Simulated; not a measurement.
Input file:

```
crystal:
  lattice:
    - [-3.0841166576, 2.667098187, 1.3491692679]
    - [2.667098187, -3.0841166576, 1.3491692679]
    - [2.3129607798, 2.3129607798, -2.1129393605]
  atoms:
    - { symbol: Ru, position: [0.9811509321, 0.0188490679, 0.0] }
    - { symbol: Ru, position: [0.7688490679, 0.2311509321, 0.5] }
hamiltonian:
  xc: pbesol
  pseudopotentials:
    kind: paw
    paw:
      Ru: "pseudopotentials/Ru.paw"
basis:
  ecutwfc: 420
  fft_grid_basis: typed
kpoints:
  mp_grid: { grid: [19, 19, 13], shift: [0, 0, 0] }
magnetization:
  spin_polarized: false
scf:
  occupations: { method: fermi_dirac, width: 0.1 }
  lower_state_search: "off"
output:
  stress: true
  write_density: true
  write_potential: true
  elf: true
  volumetric_format: npy
```

Below, planes, directions and counts refer to the conventional cell (a = 2.76 Å, b = 8.13 Å, c = 2.74 Å, α = 90.00°, β = 89.99°, γ = 90.00°).

Space group Cmcm (the run itself found C2/c); set up as Ru, beta-Sn type; a generated structure, not necessarily the stable one; changed on purpose from its base cell (volume × 1.08); computed pressure about −20 GPa in this cell; computed without spin polarisation.

Computed with DFT, PBEsol, plane waves (420 eV) with PAW, scalar-relativistic.

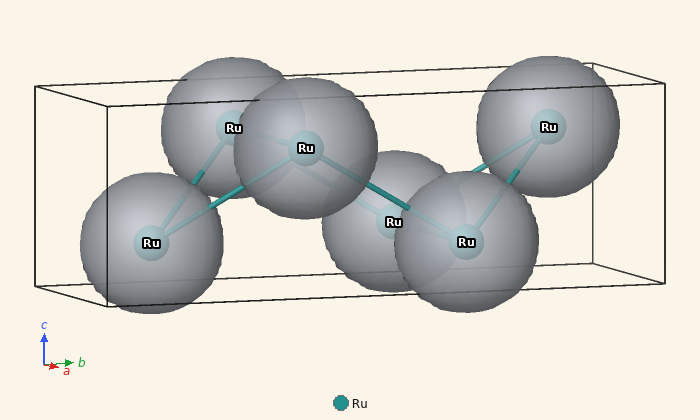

Ru. Isosurface of the valence pseudo-density at 0.8 e/Å³ (grey), seen slightly off an axis. Sticks mark near contacts.

The density is the valence pseudo-density of a PAW calculation; it isn't the true density close to the nuclei.

Q: What does this surface tell about the bonding?

A: At this value the density breaks into separate islands; it holds about 75 % of the electrons treated as valence (semicore included). It bridges none of the near contacts. It is pinched off along the shortest Ru–Ru (2.60 Å), Ru–Ru (2.71 Å) and Ru–Ru (2.76 Å) contacts. On the grid the lowest density along these lines, outside the cores, is 0.47 e/Å³ (Ru–Ru, 2.60 Å), 0.38 e/Å³ (Ru–Ru, 2.71 Å) and 0.35 e/Å³ (Ru–Ru, 2.76 Å).

Q: Does the calculation make it a metal, or give it a gap?

A: It is gapless in this calculation (a metal or semimetal).

Run time: the PBEsol equation of state behind this (2 atoms in its input) took 14 s of wall time on 2 threads of Intel Xeon 6975P-C (Granite Rapids). The host was shared with other jobs. The program was a development build.
